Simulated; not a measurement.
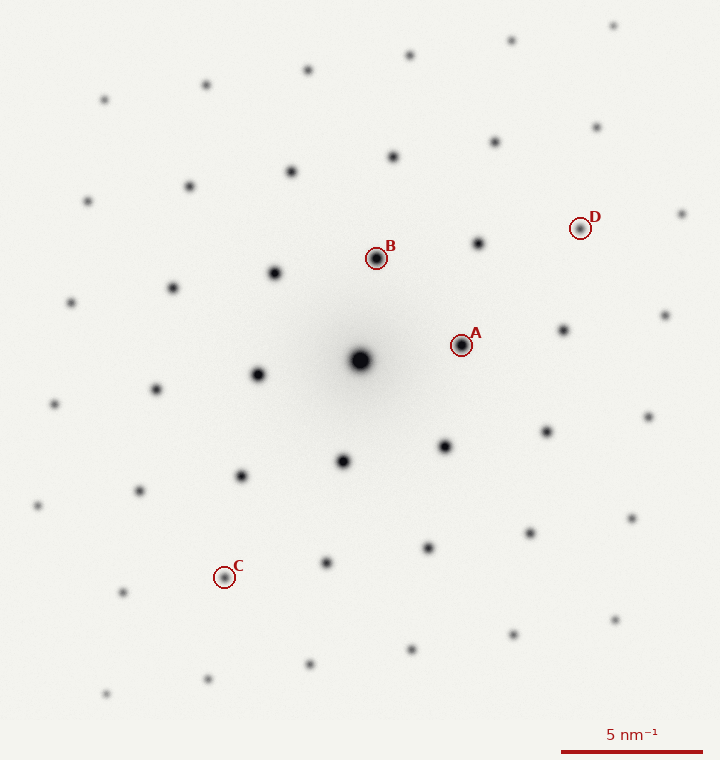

Computed electron diffraction pattern, 200 kV, single scattering only, B = 0.8 Å². The zone axis points towards the electron source and the pattern is seen from the source side.

In, space group C2/m (No. 12), a = 4.492 Å, b = 4.639 Å, c = 3.339 Å, β = 130.88°. Structure: the input geometry of an electronic-structure calculation (not necessarily at equilibrium).

```
atom  site  symmetry       x       y       z
  In    2a       2/m  0.0000  0.0000  0.0000
```

Spot A is indexed -1 1 0 and spot B -1 -1 0.

Give hkl for C, D.

C = −A − 2B = 3 1 0 (d = 1.100 Å). D = 2A + B = -3 1 0 (d = 1.100 Å).

Give [uvw].

The cross product of A and B is parallel to [001]; every spot obeys hu + kv + lw = 0.

Time and hardware: the calculation behind this took 99 s on one thread (processor not recorded). The program was a development build.
